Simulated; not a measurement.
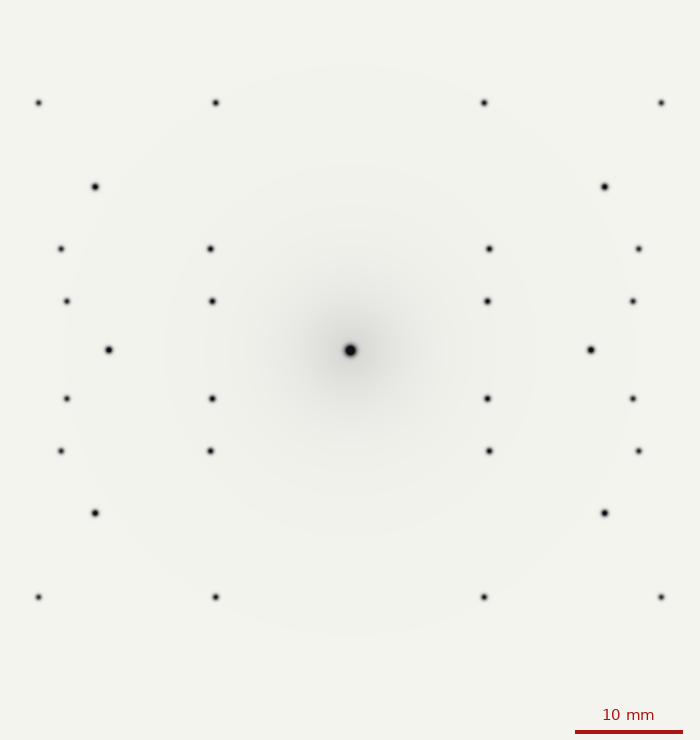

Simulated X-ray rotation photograph: Cu Kα radiation (λ = 1.5418 Å), cylindrical film of radius 28.65 mm unrolled, rotation axis vertical and normal to the beam, kinematic intensities without Lorentz or polarisation factors, the film spanning ±63° about the beam; spots down to d = 1.41 Å.

### What lattice repeat along the rotation axis do the layer lines give?

The first layer line lies 4.6 mm from the equator, so tan ν = 0.160, sin ν = 0.158 and the period is λ/sin ν = 9.79 Å. Further lines follow at 9.5, 15.4, 23.3 mm.

The crystal is PaH3, space group Fm-3m (No. 225), a = 5.650 Å. Structure: the input geometry of an electronic-structure calculation (not necessarily at equilibrium); the starting structure was generated, so it need not be a known form of this composition.

### About which axis was it rotated?

About [111] (or an equivalent direction), whose length in the conventional cell is 9.785 Å.

Timing: the PBE+U single point behind this (4 atoms in its input) needed 5.8 s of wall time on 2 threads (processor not recorded). Launch command: `dft run input.yaml --threads 2 --pin off --max-ram 2662MiB --backend cpu --events-out ev --progress --plain --runs-dir out`. The program was a development build.
